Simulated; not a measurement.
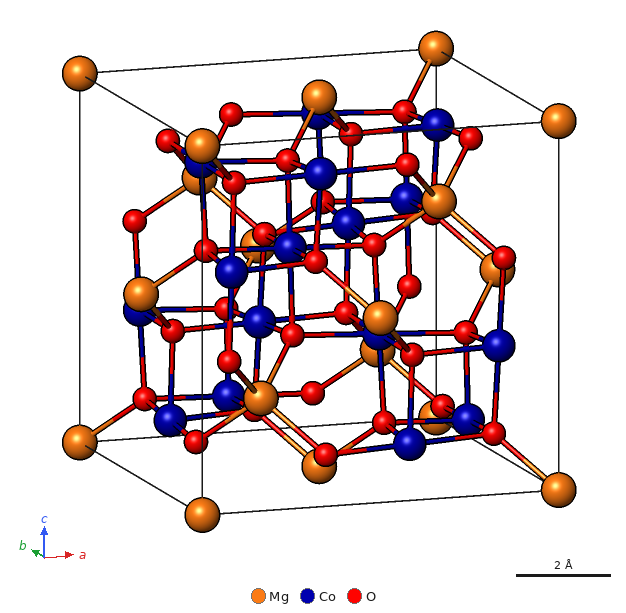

Structure drawing (ball-and-stick), viewed slightly off an axis. The conventional unit cell is outlined; an atom on or near a face, edge or corner is repeated at each equivalent position. Cell: a = 8.07 Å, b = 8.07 Å, c = 8.07 Å, α = 90.00°, β = 90.00°, γ = 90.00°.

The picture shows a generated cell, made by putting these elements into a known structure type (the compound may or may not exist in this form); the geometry isn't optimised. The program was used for an electronic-structure calculation on it.

Q: State composition, symmetry and coordination.

A: Chemical formula MgCo2O4. The atoms follow space group Fd-3m (No. 227); the Bravais lattice is face-centred cubic. Type of structure: spinel. Cell content: 8 Mg, 16 Co, 32 O, that is 8 formula units. The neighbours of Mg are four O in a tetrahedral arrangement at about 1.9 Å. The coordination shell of Co holds six O in a distorted octahedral arrangement at about 1.9 Å. The O atoms are each bonded to three Co and one Mg (about 1.9 Å to Co, 1.9 Å to Mg). The bonds build a three-dimensional framework.

All computed values are from DFT, PAW plane waves, PBE+U. Settings: plane waves up to 420 eV, k-points about 0.27 Å⁻¹ apart, Fermi-Dirac smearing of 0.023 eV, U_eff = 3.17 eV on Co d, no spin polarisation (a spin-restricted run, not always the ground state).

Q: What does the calculation say: metal or gapped?

A: A semiconductor at this level, with a gap of 2.35 eV on the k-mesh.

Q: How charged are the atoms, by the Bader scheme?

A: Mg +1.72 e; Co +1.39 e; O -1.13 e.

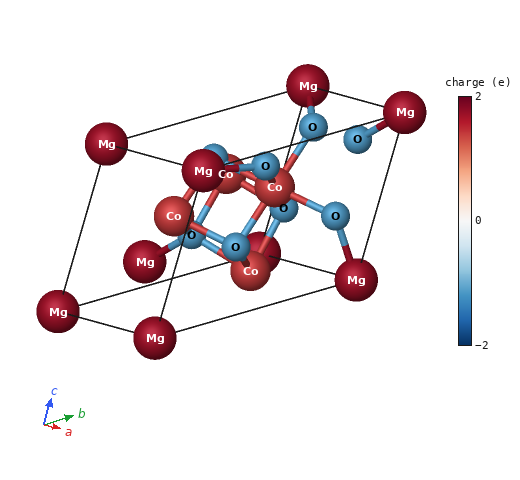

The atoms coloured by those charges. The run's cell of 14 atoms is drawn, so axes and origin can differ from the first picture.

Q: Is this an equilibrium geometry for the method given?

A: No. The largest force is 1.25 eV/Å, on O. The pressure is 5.5 GPa, so the cell would expand.

The run behind this (14 atoms in its input) took 2.1 min on one thread (processor not recorded). The program was a development build.
